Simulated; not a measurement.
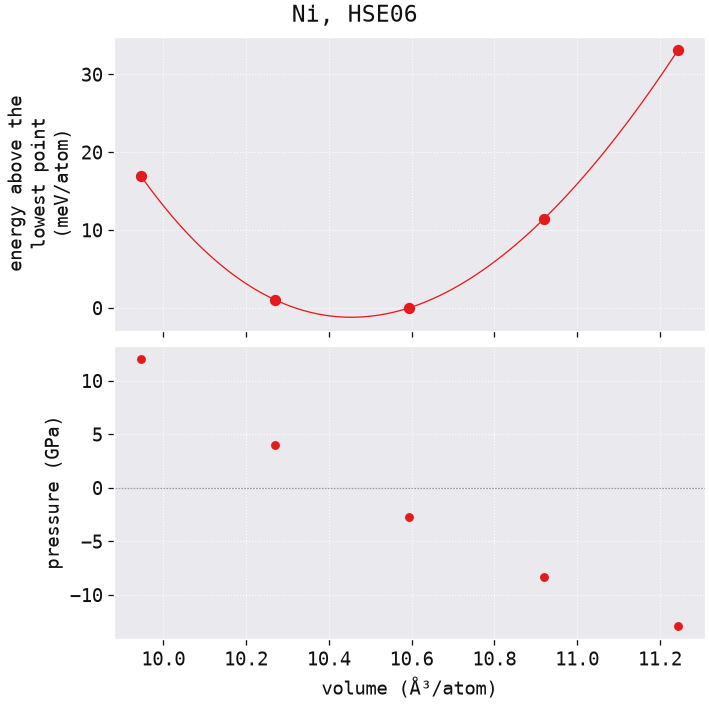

The figure shows the energy above the lowest point and pressure against volume for Ni, space group Fm-3m (No. 225) (one of a set of cubic test structures, which need not be the stable phase).

Computed with a development build: equation of state of a cubic crystal from periodic Kohn-Sham density functional theory without spin, third-order Birch-Murnaghan fit to the free energies; pressure corrected for the finite basis. Level: HSE06.

structure type fcc; atoms in cell 1; space group number 225; lattice centring face-centred primitive; k mesh 6×6×6; occupation method Fermi–Dirac; occupation width 0.1 eV; wave cutoff 700 eV; datasets hard PAW; density tolerance 1e-10 eV; bands 13; density cutoff ratio 4; search for lower states default; exchange singularity regularized.

Q: How stiff is the solid, and where is its volume at rest?

A: A third-order Birch–Murnaghan fit gives V0 = 10.45 Å³/atom, B0 = 213 GPa and B′ = 4.9.

Q: Read off the course of the pressure.

A: It falls from 12.0 GPa at volume 9.95 Å³/atom to −12.9 GPa at 11.24 Å³/atom, and changes sign near 10.46 Å³/atom.

Note: coarse k-mesh, values are not converged in k; known magnet treated without spin, far from its ground state; pseudopotentials made with PBE, not this functional.
